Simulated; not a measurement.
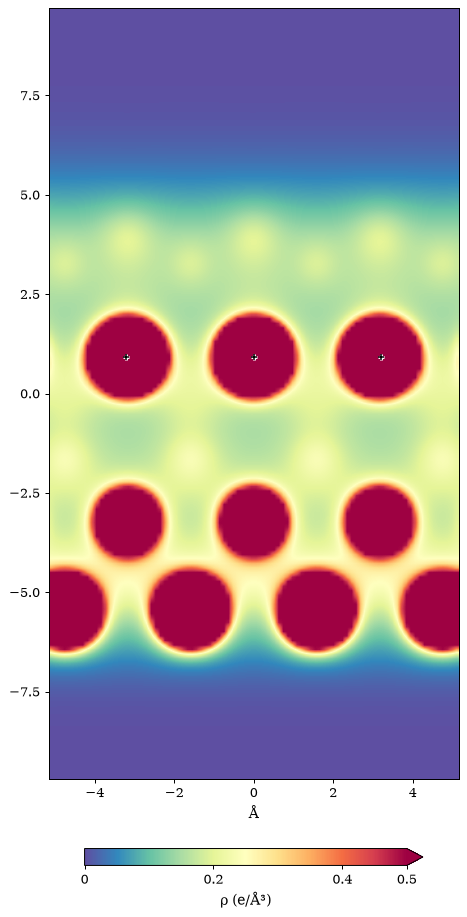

The valence pseudo-density on a plane through atoms (crosses mark nuclei in the plane).

The calculation used an electronic-structure code, DFT PBE, scalar-relativistic, plane waves, PAW.

Candidates:
A. LaSi₂ (slab), a = 6.13 Å, b = 7.60 Å, c = 24.19 Å, α = 90.00°, β = 90.00°, γ = 113.77°. Computed without spin polarisation.
B. Hf (slab), a = 3.20 Å, b = 6.00 Å, c = 26.77 Å, α = 90.00°, β = 90.00°, γ = 105.50°. 
C. YbO, a = 4.82 Å, b = 4.82 Å, c = 4.82 Å, α = 90.00°, β = 90.00°, γ = 90.00°. Space group Fm-3m; a generated structure, not necessarily the stable one; built by placing these elements on a known structure type; computed without spin polarisation; no Hubbard U on the f states and no spin–orbit coupling.

> Which system is this?

Candidate B: Hf on the (010) plane of the calculation cell, a cut from vacuum to vacuum, which holds Hf.

Time and hardware: 3 timed runs behind this (inputs of 2 to 21 atoms) took 6.9 s to 20 min of wall time each, on 4 threads of Arm Neoverse V1 or Arm Neoverse V2. The hosts were shared, and the program was a development build.
